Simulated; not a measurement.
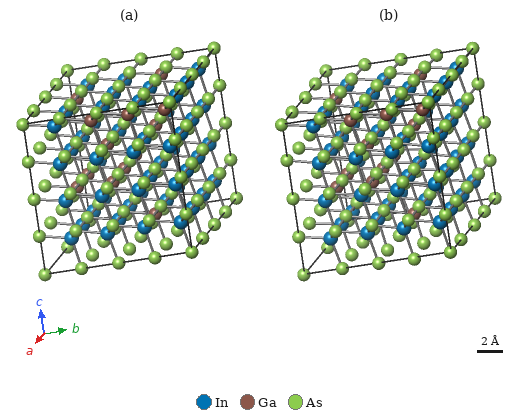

The structure of crystalline In₅₁Ga₁₃As₆₄ (a generated structure, set up in P1) before (left) and after (right) a relaxation, at one scale.

A ball-and-stick model of the cell of the calculation (origin shifted), seen slightly off an axis.

The calculation used an electronic-structure code, DFT, PBEsol, PAW, plane waves. Set-up: plane-wave cutoff 420 eV; k-point mesh 1 × 1 × 1; mesh shifted by (0.5, 0.5, 0.5); no spin polarisation; cell relaxed at fixed shape; force threshold 0.03 eV/Å; at most 80 steps.

**What changed between the two?**

The atom that moves furthest relative to the cell is an As atom (0.21 Å along [1 −2 −1]). By element the largest moves are As 0.21 Å, In 0.10 Å, Ga 0.09 Å. The drawn cell changes as follows: a = b = c 16.976 → 16.966 Å (−0.1 %); the volume changes by −0.2 %. Among the contacts that change: As–Ga 2.656 → 2.470 Å, As–Ga 2.631 → 2.460 Å, As–Ga 2.615 → 2.455 Å, As–Ga 2.643 → 2.491 Å. Among the angles between lasting bonds that change: As–In–As 107.9° → 116.7°, In–As–In 110.8° → 104.3°, As–In–As 109.9° → 116.2°. The space group stays P1 (No. 1). After 4 geometry steps the energy has fallen by 3.642 eV per cell of the calculation. The largest force component goes from 1.5 to 0.022 eV/Å. The pressure goes from 0.46 to 0.01 GPa. Cost: 19 s on 1 × NVIDIA GB300 Max-Q with 32 threads of Arm Neoverse-V2, peak memory 3.5 GiB.
